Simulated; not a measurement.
B$_{12}$N$_{11}$

Input file:

```
crystal:
  lattice:
    - [-3.724362, 3.577546, -3.285671]
    - [3.723445, 3.57761, -3.284555]
    - [-0.00099, -1.422041, -6.560356]
  atoms:
    - { symbol: B, position: [0.1647963597, 0.8326202023, 0.5024298173] }
    - { symbol: B, position: [0.5872857269, 0.8982630253, 0.2594013518] }
    - { symbol: B, position: [0.8337169034, 0.1637382906, 0.5025195511] }
    - { symbol: B, position: [0.5154687225, 0.5143583889, 0.48609696] }
    - { symbol: B, position: [0.2495993662, 0.2485649595, 0.2524549866] }
    - { symbol: B, position: [0.0013092129, 0.0002458194, 0.001909853] }
    - { symbol: B, position: [0.7462772349, 0.7452284986, 0.7483628514] }
    - { symbol: B, position: [0.6667319867, 0.3268632527, 0.0027543522] }
    - { symbol: B, position: [0.4186688317, 0.087729525, 0.746980509] }
    - { symbol: B, position: [0.8991412066, 0.5861135532, 0.2590017811] }
    - { symbol: B, position: [0.3278572517, 0.6656660849, 0.0026819149] }
    - { symbol: B, position: [0.0887710902, 0.4175850509, 0.7468393127] }
    - { symbol: "N", position: [0.3371122564, 0.9938379957, 0.3374766176] }
    - { symbol: "N", position: [0.7494519279, 0.0723095562, 0.0917360136] }
    - { symbol: "N", position: [0.9948977431, 0.3360117942, 0.337404043] }
    - { symbol: "N", position: [0.415792303, 0.4147437996, 0.0839009995] }
    - { symbol: "N", position: [0.1685797089, 0.1675197036, 0.8343412038] }
    - { symbol: "N", position: [0.9149910368, 0.9138971115, 0.5854414547] }
    - { symbol: "N", position: [0.8351176153, 0.4950339119, 0.8326263515] }
    - { symbol: "N", position: [0.5873978841, 0.2591285304, 0.5778978762] }
    - { symbol: "N", position: [0.0732535444, 0.7483184804, 0.0915162423] }
    - { symbol: "N", position: [0.4960949718, 0.8340690285, 0.8327617552] }
    - { symbol: "N", position: [0.2602110975, 0.5862499735, 0.5776184539] }
basis:
  ecutwfc: 420
kpoints:
  mp_grid: { grid: [5, 5, 6] }
hamiltonian:
  xc: pbe
  dispersion: d3bj
scf:
  occupations: { method: gaussian, width: 0.1 }
  n_extra_bands: 11
output:
  forces: true
  stress: true
  eigenvalues: true
  populations: true
  dos:
    method: { smearing: { sigma: 0.1, scheme: gaussian } }
    projected: true
    de: 0.02
  write_density: true
  write_potential: true
  elf: true
  volumetric_format: npy
```

Command:

```sh
dft run input.yaml --threads 4 --pin off --max-ram 9216MiB --backend cpu --events-out ev --progress --plain --runs-dir out
```

Below, planes, directions and counts refer to the conventional cell (a = 9.71 Å, b = 7.45 Å, c = 6.71 Å, α = 89.98°, β = 120.33°, γ = 90.01°).

Space group Cm (the run itself found P1); a generated structure, not necessarily the stable one; computed without spin polarisation.

The calculation used DFT PBE+D3(BJ), scalar-relativistic, plane waves, PAW.

What will maps of the valence pseudo-density and electron localisation function show?

Answer. B–N (1.43 Å): ρ is about 1.9 e/Å³ halfway; the ELF peaks at about 0.95 between the atoms.

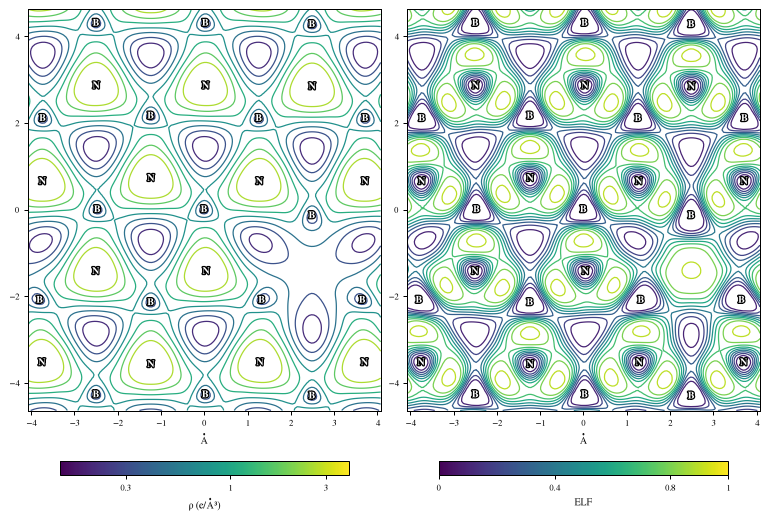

Computed valence pseudo-density and electron localisation function on the (101̄) plane of the conventional cell, in this order. 

Core electrons are frozen (PAW), and the valence fields are smoothed inside the atomic spheres.

Run time: the PBE+D3(BJ) single point behind this (23 atoms in its input) took 22 s of wall time on 4 threads of Intel Xeon Platinum 8488C (Sapphire Rapids), with a peak memory of 1 GiB. The host was shared with other jobs. The program was a development build.
